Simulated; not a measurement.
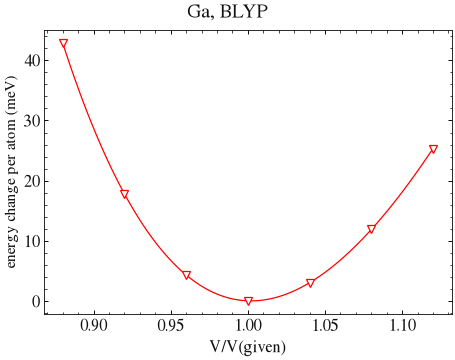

Plotted: energy change per atom against V/V(given) for Ga, space group Fd-3m (No. 227).

The given structure:
```cif
data_structure
_symmetry_space_group_name_H-M 'P 1'
_symmetry_Int_Tables_number 1
_cell_length_a 4.2746
_cell_length_b 4.2746
_cell_length_c 4.2746
_cell_angle_alpha 60.000
_cell_angle_beta 60.000
_cell_angle_gamma 60.000
_cell_volume 55.23
loop_
_atom_site_label
_atom_site_type_symbol
_atom_site_fract_x
_atom_site_fract_y
_atom_site_fract_z
_atom_site_occupancy
Ga1 Ga 0.12500 0.12500 0.12500 1
Ga2 Ga 0.87500 0.87500 0.87500 1
```

How it was computed, with an electronic-structure code: plane-wave DFT, scalar-relativistic PAW made under PBE with cores redone for the functional, no dispersion; the given relaxed cell is scaled uniformly, energy at zero smearing counts from the unscaled cell, pressure at the given Fermi-Dirac smearing is positive in compression. Level: BLYP, no spin polarisation.

wave cutoff 420 eV; smearing width 0.1 eV; k mesh 10×10×10.

V(given) is 27.61 Å³/atom.

From this curve and the settings, what does the calculation give for the pressure at the same points?

The pressure falls from 4.70 GPa at V/V(given) 0.88 to −2.05 GPa at 1.12, and changes sign near 1.01.

| V/V(given) | pressure (GPa) |
| --- | --- |
| 0.88 | 4.70 |
| 0.92 | 2.79 |
| 0.96 | 1.31 |
| 1.00 | 0.12 |
| 1.04 | −0.82 |
| 1.08 | −1.54 |
| 1.12 | −2.05 |

Time and hardware: 7 timed runs behind this (BLYP equation of state; inputs of 2 atoms) took 1.3 to 2.8 s of wall time each (median 2 s), on 2 threads of Arm Neoverse V1. The hosts were shared, so the times are rough. The program was a development build.
